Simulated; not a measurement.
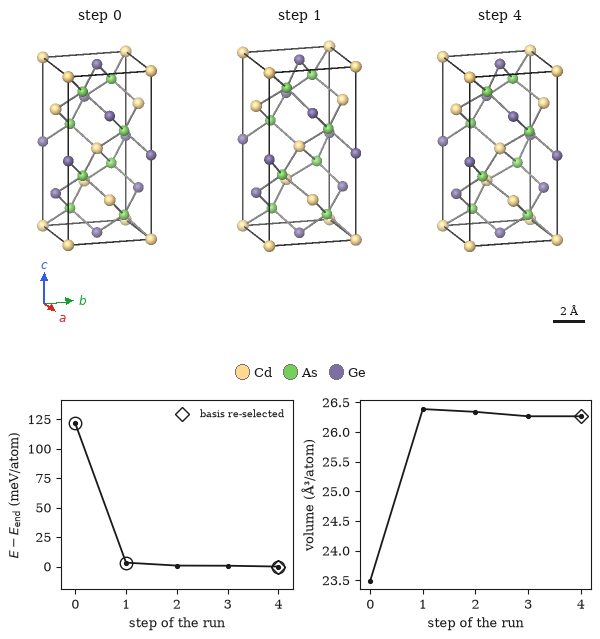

Frames of a relaxation of crystalline CdGeAs2 (a generated structure, set up in I-42d), marked on the history of the run. Style: ball-and-stick. Shown: the conventional cell (2 times the calculation's cell), slightly off an axis. Lengths and directions refer to the drawn axes.

Level of theory: DFT, PBE, plane waves, PAW. Set-up: plane-wave cutoff 420 eV; k-point mesh 6 × 6 × 6; occupations fermi dirac; smearing width 0.02 eV; no spin polarisation; cell and atoms relaxed; force threshold 0.005 eV/Å.

Q: Describe the path.

A: Over 3 accepted moves (4 points after the start) the energy falls by 122 meV per atom. The largest force component goes from 1.6 to 0.004 eV/Å. The pressure goes from 8.24 to −0.01 GPa. The SCF was repeated once at an unchanged geometry on a basis and grid sized afresh for the cell, which shifted the energy by 0.7 meV per atom at most. The largest moves relative to the cell, 0.16 Å, are those of As atoms. Cd and Ge stay in place. The volume changes by +11.8 %, with a = b 5.728 → 6.046 Å (+5.6 %), c 11.456 → 11.497 Å (+0.4 %). Near-neighbour distances that change, for instance: As–Cd 2.480 → 2.673 Å, As–Ge 2.480 → 2.485 Å. Among the angles between lasting bonds that change: Cd–As–Cd 109.5° → 102.5°, As–Cd–As 109.5° → 115.0°, Ge–As–Ge 109.5° → 114.2°. The space group stays I-42d (No. 122). Cost: 93 s on 2 threads of AMD EPYC 7R13 Processor (Zen 3) (shared host), peak memory 0.89 GiB. Energy changes below include the shifts from bases selected anew. From step 0 to 1: As atoms move most (0.16 Å), volume +12.3 %, energy −118 meV per atom. From step 1 to 4: volume −0.5 %, energy −3.3 meV per atom.
